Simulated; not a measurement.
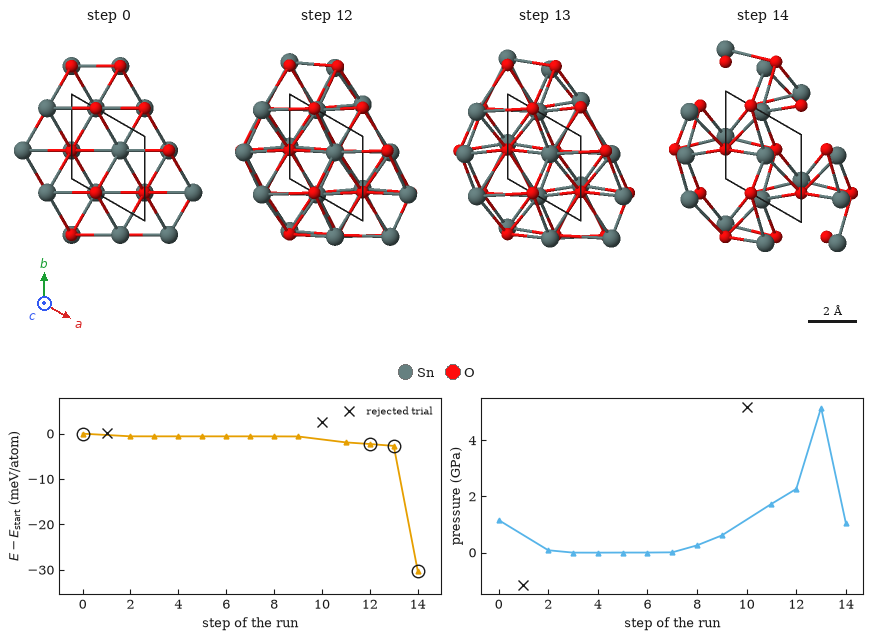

Frames of a relaxation of a crystal of SnO (built on the HgS-154 type type), marked on the history of the run. Style: ball-and-stick. Shown: the cell of the calculation, along the c axis.

All numbers below come from an electronic-structure code, DFT, r2SCAN+rVV10, plane waves, PAW.

Input file:
```yaml
crystal:
  lattice:
    - [3.5614259536, 0.0, 0.0]
    - [-1.7807129768, 3.0842853495, 0.0]
    - [0.0, 0.0, 8.7287758018]
  atoms:
    - { symbol: Sn, position: [0.3333742599, 0.0, 0.6666666667] }
    - { symbol: Sn, position: [0.6666257401, 0.6666257401, 0.0] }
    - { symbol: Sn, position: [0.0, 0.3333742599, 0.3333333333] }
    - { symbol: O, position: [0.3333400788, 0.0, 0.1666666667] }
    - { symbol: O, position: [0.6666599212, 0.6666599212, 0.5] }
    - { symbol: O, position: [0.0, 0.3333400788, 0.8333333333] }
kpoints:
  mp_grid: { grid: [12, 12, 4] }
hamiltonian:
  xc: r2scan
  dispersion: rvv10
scf:
  occupations: { method: fermi_dirac, width: 0.03 }
relax:
  f_tol: 0.01
  cell: {}
  max_steps: 120
output:
  write_density: true
  write_potential: true
  elf: true
  volumetric_format: npy
```

Run as
```bash
dft run input.yaml --threads 2 --pin off --max-ram 2211MiB --backend cpu --events-out ev --progress --plain --runs-dir out
```

Q: Describe the path.

A: The run was cut off at its time limit before the relaxation converged, so the last structure is only a point on the way. The largest moves relative to the cell, 0.53 Å, are those of Sn1, Sn2 and Sn3. Sn3 goes along +b. O stays in place. The volume changes by +5.6 %, with a = b 3.561 → 3.696 Å (+3.8 %), c 8.729 → 8.563 Å (−1.9 %). Some distances before and after: Sn1–O5 2.519 → 2.969 Å, Sn1–O5 (another image) 2.519 → 2.219 Å, Sn1–O5 (another image) 2.519 → 2.619 Å. Among the angles between lasting bonds that change: O4–Sn2–O6 90.0° → 106.9°, Sn2–O4–Sn3 180.0° → 166.3°. The space group (tolerance 0.01 Å) goes from Fm-3m (No. 225) to P3_221 (No. 154). After 12 accepted moves (14 points after the start) the energy has fallen by 30.1 meV per atom. Pressure: 1.16 GPa at the start and 1.04 GPa at the end. The line search rejected the trial steps at points 1, 10 of the run, counted from 0. Cost: 12 min on 2 threads of Intel(R) Xeon(R) Processor @ 2.50GHz (Skylake/Cascade Lake), with other jobs on the host, peak memory 0.83 GiB. From step 0 to 12: Sn atoms move most (0.16 Å), volume −0.4 %, energy −2.3 meV per atom. From step 12 to 13: Sn atoms move most (0.15 Å), volume −1.1 %, energy −0.4 meV per atom. From step 13 to 14: Sn atoms move most (0.21 Å), volume +7.2 %, energy −27.4 meV per atom.

| step | E − E(0), meV/atom | largest force component, eV/Å | pressure, GPa | volume, Å³/atom | note |
| --- | --- | --- | --- | --- | --- |
| 0 | 0.00 | 0.0001 | 1.16 | 15.980 |  |
| 1 | 0.13 | 0.0001 | -1.17 | 16.332 | rejected |
| 2 | -0.58 | 0.0001 | 0.08 | 16.138 |  |
| 3 | -0.59 | 0.0001 | 0.00 | 16.150 |  |
| 4 | -0.59 | 0.0001 | 0.00 | 16.151 |  |
| 5 | -0.59 | 0.0001 | 0.00 | 16.150 |  |
| 6 | -0.59 | 0.0001 | 0.00 | 16.150 |  |
| 7 | -0.59 | 0.0003 | 0.01 | 16.149 |  |
| 8 | -0.60 | 0.0078 | 0.26 | 16.112 |  |
| 9 | -0.62 | 0.0176 | 0.61 | 16.064 |  |
| 10 | 2.66 | 0.0368 | 5.20 | 15.618 | rejected |
| 11 | -1.92 | 0.0590 | 1.74 | 15.961 |  |
| 12 | -2.28 | 0.0652 | 2.27 | 15.916 |  |
| 13 | -2.69 | 0.0322 | 5.16 | 15.748 |  |
| 14 | -30.14 | 0.0939 | 1.04 | 16.882 |  |
